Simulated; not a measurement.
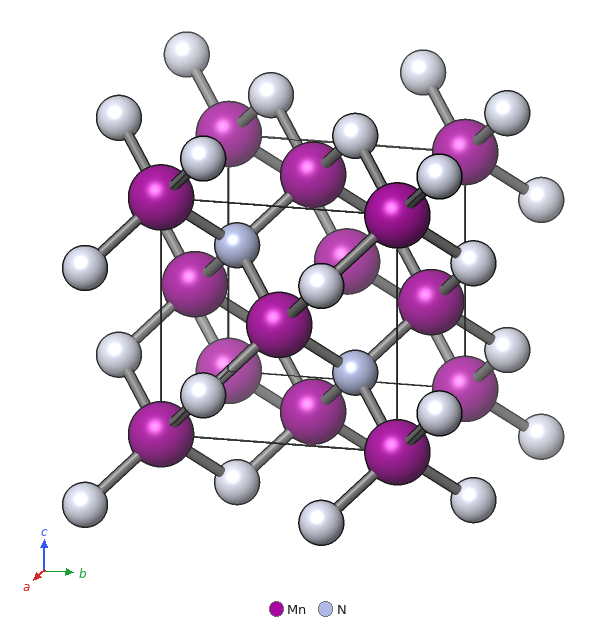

Structure drawing (ball-and-stick), viewed slightly off an axis. Lines trace the edges of the drawn cell (a repeat of the simulation cell). Bonded atoms from the next cells complete the picture, in fainter colours.

MnN, a = 4.313 Å, b = 4.289 Å, c = 4.289 Å, α = 90.00°, β = 90.00°, γ = 90.00°. Strictly the space group is I-4m2 (No. 119, within 0.01 Å). It is a distorted form of a face-centred cubic structure, space group F-43m (No. 216) within 0.25 Å: zinc blende (sphalerite type). It goes back to a structure type filled with these elements by a generator (whether the compound takes this form wasn't checked). Earlier steps of the study, as a rule a relaxation of our own, may have changed the cell and positions, so they can lie some per cent off the listed ones. A calculation with the program used it as input.

This one geometry was computed with an electronic-structure code (DFT, plane waves, PAW) at five levels of theory: PBEsol, r2SCAN, PBE, PBE with spin-orbit coupling and LDA.

Which level gives the highest pressure at this volume, and what does that say about its equilibrium volume?

Highest: r2SCAN (12.2 GPa), which points to the largest equilibrium volume. Lowest, with the smallest volume: LDA (-20.7 GPa). Levels within 0.5 GPa of each other can't be told apart.

How does the band gap change with the level of theory?

All levels give a metal.

Collect the results in a table.

| level | cutoff (eV) | k-mesh of the run's cell | gap (eV) | pressure (GPa) | absolute moment (μB/atom) |
| --- | --- | --- | --- | --- | --- |
| PBEsol | 420 | 12×12×6 | metal | -9.7 | 0.80 |
| r2SCAN | 500 | 12×12×6 | metal | 12.2 | 1.43 |
| PBE | 420 | 12×12×6 | metal | -0.1 | 0.85 |
| PBE with spin-orbit coupling | 420 | 12×12×6 | metal | -0.1 | 0.84 |
| LDA | 420 | 12×12×6 | metal | -20.7 | 0.52 |

Gaps are taken on the k-mesh or band path of each run.

Timing: 5 timed runs behind this (inputs of 4 atoms) took 14 to 98 s of wall time each (median 47 s), on 2 threads of Arm Neoverse V2. For example: PBEsol single point, 14 s; LDA single point, 18 s; r2SCAN single point, 47 s; PBE single point with spin-orbit coupling, 98 s. Launch command: `dft run input.yaml --threads 2 --pin off --max-ram 2662MiB --backend cpu --events-out ev --progress --plain --runs-dir out`. The times give a sense of scale, and aren't a controlled comparison. The hosts were shared, so the times are rough. The program was a development build.
